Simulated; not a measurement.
This input was run:

```
crystal:
  lattice:
    - [3.2028314127, 0.0, 0.0]
    - [0.0, 3.2028314127, 0.0]
    - [0.0, 0.0, 3.2028314127]
  atoms:
    - { symbol: Lu, position: [0.0, 0.0, 0.0] }
kpoints:
  mp_grid: { grid: [13, 13, 13] }
  band_path:
    path:
      - [0.0, 0.0, 0.0]
      - [0.0, 0.5, 0.0]
      - [0.5, 0.5, 0.0]
      - [0.0, 0.0, 0.0]
      - [0.5, 0.5, 0.5]
      - [0.0, 0.5, 0.0]
      - [0.5, 0.5, 0.5]
      - [0.5, 0.5, 0.0]
    npoints: 14
scf:
  occupations: { method: fermi_dirac, width: 0.03 }
hamiltonian:
  xc: pbe
  pseudopotentials: { kind: paw }
output:
  forces: true
  stress: true
  eigenvalues: true
  efg: { contact_densities: true }
  populations: true
  bader: true
  dos: { projected: true, de: 0.2, e_range: [-14, 8] }
  write_density: true
  write_potential: true
  elf: true
  volumetric_format: npy
```

Launched with:
```bash
dft run input.yaml --threads 1 --pin off --max-ram 2048MiB --backend cpu --events-out ev --progress --plain --runs-dir out
```

Predict the main features of the band structure and density of states. The path is Γ–X–M–Γ–R–X–R–M.

A metal: 2 bands cross the Fermi level along this path. Bands cross the Fermi level on Γ–X, M–Γ, Γ–R, R–X, X–R and R–M, and not on X–M. The density of states at the Fermi level is about 2.1 per eV and cell (mean within 0.25 eV). By projected weight, the states within 0.3 eV of the Fermi level are Lu 5d almost alone.

Spin-orbit coupling is left out, which matters for Lu. The run has no spin polarisation, and a density of states this high at the Fermi level may favour a magnetic state.

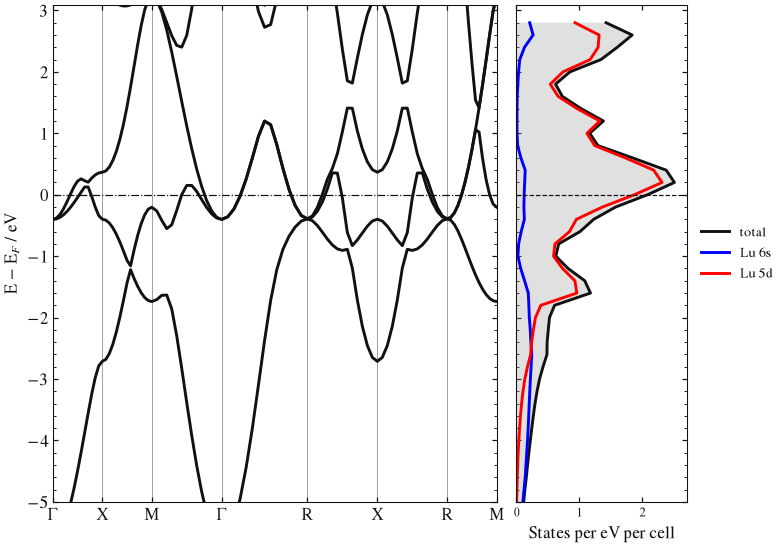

Band structure and density of states. Energies are counted from the Fermi level. The path runs straight from each named point to the next. The partial curves are projected on Löwdin-orthogonalised atomic shells.

The calculation behind this took 5.6 s of wall time on one thread of AMD EPYC 9R14 (Zen 4). The host was shared, and the program was a development build.
